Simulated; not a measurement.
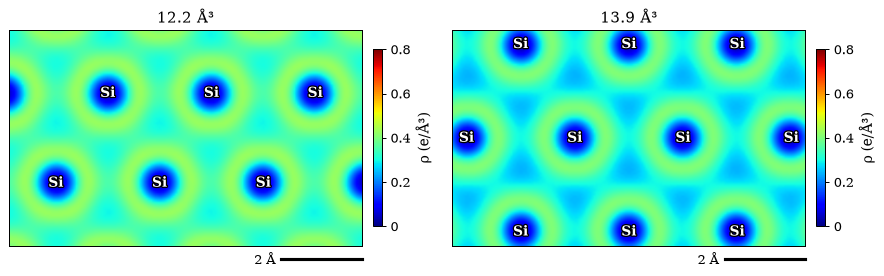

Si. The valence electron density of cells scaled evenly to different volumes (given per atom above each panel), on the (001) plane of each (indices in the axes of the cell below), at one length scale and on one colour scale.

A generated structure, not necessarily the stable one.

Computed with an electronic-structure code, DFT, LDA (PW92), plane waves (420 eV) with PAW, scalar-relativistic.

The density is the valence pseudo-density of a PAW calculation; it isn't the true density close to the nuclei.

The largest cell:

```
Si
1.0
     2.68367    0.00000    0.00000
    -1.34183    2.32412    0.00000
     0.00000    0.00000    8.90421
Si
4
Direct
  0.00000 0.00000 0.00000
  0.00000 0.00000 0.50000
  0.33333 0.66667 0.25000
  0.66667 0.33333 0.75000
```

| volume (Å³/atom) | Si–Si contact in the plane (Å) | ρ at its midpoint (e/Å³) | pressure (GPa) | 
| --- | --- | --- | --- |
| 12.22 | 2.572 | 0.354 | 15.3 | 
| 12.77 | 2.610 | ? | ? | 
| 13.88 | 2.684 | 0.299 | −0.1 | 

Estimate the missing row, and compare with the calculation.

Over the known rows ln ρ falls by 1.51 per Å of Si–Si distance (the line through the two), which gives 0.334 e/Å³ at 2.610 Å; the calculation gives 0.334 e/Å³. For the pressure, a straight line in volume between the neighbouring rows gives 10.2 GPa; the calculation gives 9.0, lower because pressure rises ever faster on compression.

Cost: 3 timed runs behind this (inputs of 4 atoms) took 2.5 to 3 s of wall time each, on 2 threads of Arm Neoverse V1. The hosts were shared, and the program was a development build.
